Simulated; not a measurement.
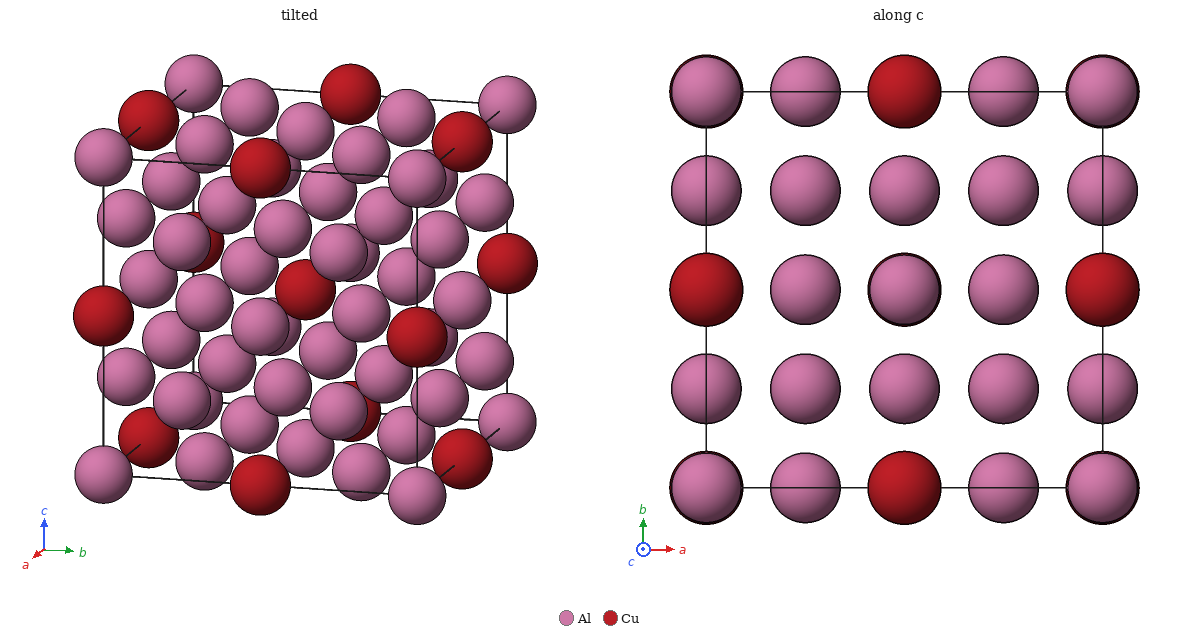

The crystal in a spheres-only representation, seen slightly off an axis and along the c axis. The edges of the conventional unit cell are marked. Cell: a = 7.96 Å, b = 7.96 Å, c = 7.96 Å, α = 90.00°, β = 90.00°, γ = 90.00°.

Its origin is a structure type filled with these elements by a generator (whether the compound takes this form wasn't checked). Earlier steps of the study may have refined or changed the cell and positions. It went into a calculation with the program.

Question: Describe the arrangement of the atoms.

Answer: Formula: Al$_{7}$Cu. The symmetry is that of Fm-3m (No. 225), on a face-centred cubic lattice. It has 32 atoms to the cell (28 Al, 4 Cu). Each Cu has twelve Al in a cuboctahedral arrangement at about 2.8 Å. Al takes two kinds of site: 24d with ten Al and two Cu in a cuboctahedral arrangement (about 2.8 Å to Al, 2.8 Å to Cu); 4a with twelve Al in a cuboctahedral arrangement at about 2.8 Å.

Computational set-up: unnamed code, DFT r2SCAN, scalar-relativistic, plane waves, PAW, 500 eV cutoff, k-points about 0.17 Å⁻¹ apart, Gaussian smearing of 0.1 eV, no spin polarisation.

Question: Classify it as metallic or gapped, with the value.

Answer: No gap: in this calculation bands cross the Fermi level.

Question: What net charge does each kind of atom have (Bader)?

Answer: Al 0.00 to +0.13 e; Cu -0.78 e.

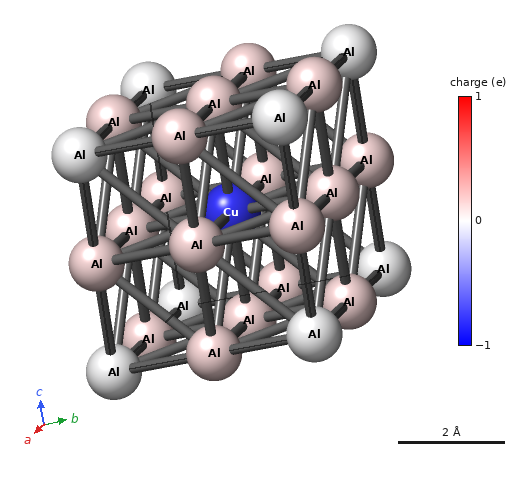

The atoms coloured by those charges. The run's cell of 8 atoms is drawn, so axes and origin can differ from the first picture.

Question: Is the structure in equilibrium?

Answer: No. All forces vanish to within 0.01 eV/Å. The pressure is -2.9 GPa, so the cell would contract.

The r2SCAN single point behind this (8 atoms in its input) took 30 s (wall time) on 4 threads of Arm Neoverse V1, with a peak memory of 0.9 GiB. Command: `dft run input.yaml --threads 4 --pin off --max-ram 8192MiB --backend cpu --events-out ev --progress --plain --runs-dir out`. The host was shared, and the program was a development build.
